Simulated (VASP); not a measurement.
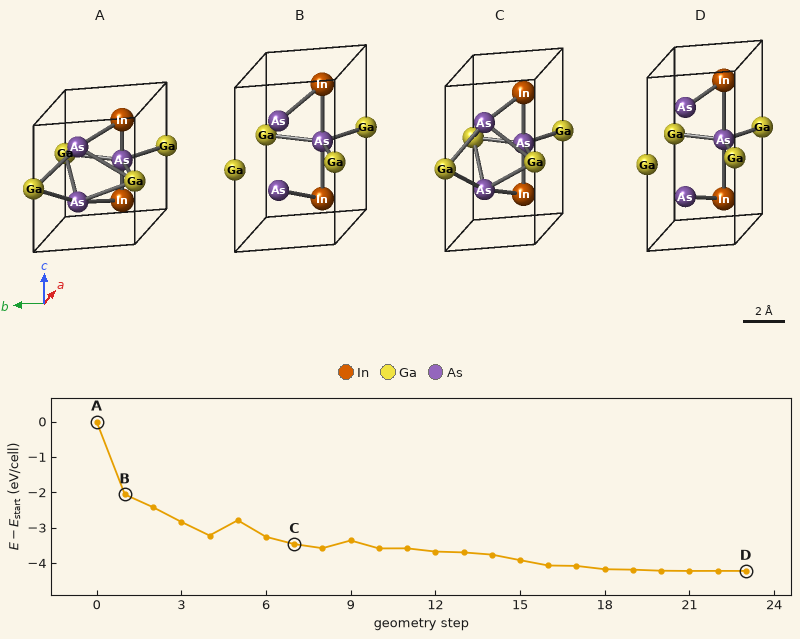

Frames of a relaxation of crystalline In2GaAs3 (a generated structure, set up in P-6m2), marked on the history of the run. A ball-and-stick model of the cell of the calculation, seen from a free direction.

The run lets cell and atoms move.

Level of theory: Kohn-Sham DFT of a periodic cell, PBE, VASP PAW PBE potentials, recommended (VASP).

Input
```
PREC = Normal
ENCUT = 520
EDIFF = 1E-4
ISMEAR = 0
SIGMA = 0.15
LREAL = False
LASPH = True
NELM = 60
ALGO = Fast
ISIF = 3
LWAVE = False
LCHARG = False
GGA = PE
IBRION = 2
NSW = 24
EDIFFG = -0.08
```

Command:
```bash
cat potpaw_PBE.64/In_d/POTCAR potpaw_PBE.64/Ga_d/POTCAR potpaw_PBE.64/As/POTCAR > POTCAR
mpirun -np 1 vasp_std > vasp.out
```

Q: What happens along the run?

A: The relaxation stopped without meeting its thresholds, so the last structure isn't shown to be converged. The energy falls by 4.220 eV per cell of the calculation in 23 geometry steps. Largest force component: 4.2 eV/Å at the start, 0.23 eV/Å at the end. The pressure goes from 11.39 to −0.14 GPa. The largest moves relative to the cell, 0.38 Å, are those of As atoms. Largest moves by element: As 0.38 Å, In 0.22 Å. Ga stays in place. The drawn cell changes as follows: a = b 5.176 → 4.483 Å (−13.4 %), c 6.786 → 9.280 Å (+36.8 %); the volume changes by +2.6 %. Among the contacts that change: As–As 2.946 → 4.781 Å, As–In 2.156 → 3.167 Å, In–In 2.473 → 2.947 Å, As–Ga 2.989 → 2.589 Å. Among the angles between lasting bonds that change: In–In–As 102.9° → 106.7°, As–In–As 77.1° → 73.3°, As–In–As 115.2° → 112.1°. The space group stays P-6m2 (No. 187). It ran on 1 thread of AMD EPYC 9R45 96-Core Processor (Zen 5), on a shared host. From step 0 to 1: In atoms move most (0.26 Å), volume +26.2 %, energy −2.058 eV per cell of the calculation. From step 1 to 7: In atoms move most (0.35 Å), volume −19.4 %, energy −1.403 eV per cell of the calculation. From step 7 to 23: As atoms move most (0.51 Å), volume +0.8 %, energy −0.758 eV per cell of the calculation.

```
step  E − E(0), meV/atom  largest force component, eV/Å  pressure, GPa  volume, Å³/atom
   0                0.00                         4.1738          11.39           26.244
   1             -343.04                         2.0207          -6.11           33.116
   2             -403.19                         1.8643          -2.10           29.836
   3             -472.09                         0.1866          -1.81           28.731
   4             -536.37                         1.0692          -0.13           27.328
   5             -464.62                         2.0382           9.79           24.374
   6             -542.56                         1.4740           3.30           26.567
   7             -576.86                         1.1101           1.34           26.703
   8             -596.14                         0.7709           1.82           26.781
   9             -559.79                         0.5777           4.74           26.686
  10             -597.21                         0.8110           2.22           26.788
  11             -596.87                         0.8191           2.54           26.787
  12             -612.05                         0.7942           0.39           27.598
  13             -616.00                         0.7865          -1.39           28.026
  14             -626.35                         0.7481           0.07           28.001
  15             -652.42                         0.4470          -0.24           27.928
  16             -677.66                         0.4913          -0.07           27.779
  17             -679.60                         0.5016           0.08           27.738
  18             -695.24                         0.3798          -1.02           27.773
  19             -697.30                         0.2711          -1.47           27.780
  20             -702.27                         0.2882           1.41           26.495
  21             -703.32                         0.2329           0.24           26.879
  22             -703.09                         0.2178          -0.65           27.022
  23             -703.27                         0.2280          -0.14           26.925
```

The PBE cell relaxation behind this (6 atoms in its input) lasted 4.5 min of wall time on one MPI rank of AMD EPYC 9R45 (Zen 5). The machine was shared with other jobs.
